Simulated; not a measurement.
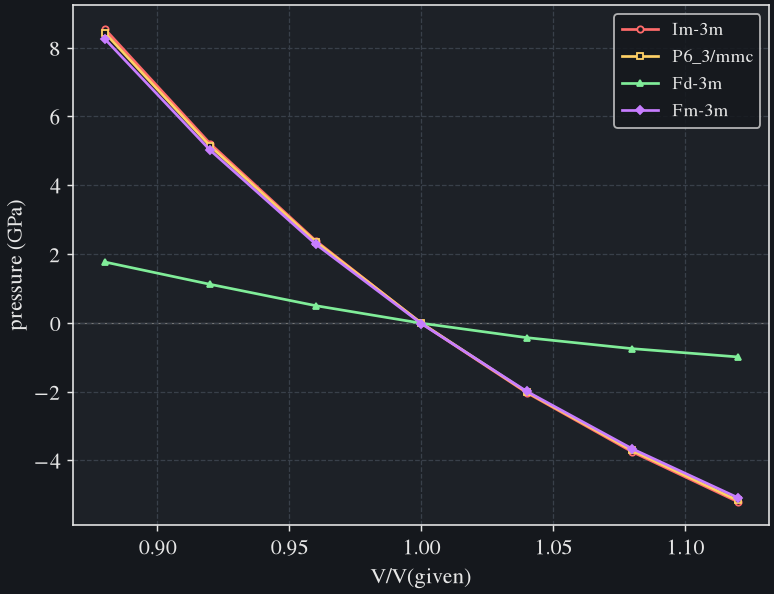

The picture above shows the pressure against V/V(given), with one curve for each structure, for Sc.

How it was computed, with an electronic-structure code: plane-wave DFT, scalar-relativistic PAW made under PBE with cores redone for the functional, no dispersion; the given relaxed cell is scaled uniformly, energy at zero smearing counts from the unscaled cell, pressure at the given Fermi-Dirac smearing is positive in compression. Level: PBEsol, no spin polarisation.

wave cutoff 420 eV; smearing width 0.1 eV.

Settings that differ: Im-3m: k mesh 14×14×14; P6_3/mmc: k mesh 13×13×4; Fd-3m: k mesh 10×10×10; Fm-3m: k mesh 13×13×13; V(given) differs: Im-3m 23.94 Å³/atom, P6_3/mmc 23.68 Å³/atom, Fd-3m 31.25 Å³/atom, Fm-3m 23.70 Å³/atom.

Give the values behind the plot as a table.

Im-3m:
| V/V(given) | pressure (GPa) |
| --- | --- |
| 0.88 | 8.55 |
| 0.92 | 5.21 |
| 0.96 | 2.39 |
| 1.00 | −0.01 |
| 1.04 | −2.03 |
| 1.08 | −3.75 |
| 1.12 | −5.20 |

P6_3/mmc:
| V/V(given) | pressure (GPa) |
| --- | --- |
| 0.88 | 8.44 |
| 0.92 | 5.14 |
| 0.96 | 2.36 |
| 1.00 | 0.00 |
| 1.04 | −2.01 |
| 1.08 | −3.71 |
| 1.12 | −5.16 |

Fd-3m:
| V/V(given) | pressure (GPa) |
| --- | --- |
| 0.88 | 1.77 |
| 0.92 | 1.12 |
| 0.96 | 0.50 |
| 1.00 | −0.01 |
| 1.04 | −0.43 |
| 1.08 | −0.75 |
| 1.12 | −0.99 |

Fm-3m:
| V/V(given) | pressure (GPa) |
| --- | --- |
| 0.88 | 8.26 |
| 0.92 | 5.02 |
| 0.96 | 2.29 |
| 1.00 | −0.02 |
| 1.04 | −1.99 |
| 1.08 | −3.66 |
| 1.12 | −5.08 |

Cost: 28 timed runs behind this (PBEsol equation of state) took 0.72 to 6.2 s of wall time each (median 1.1 s), on 2 threads (processor not recorded). The program was a development build.
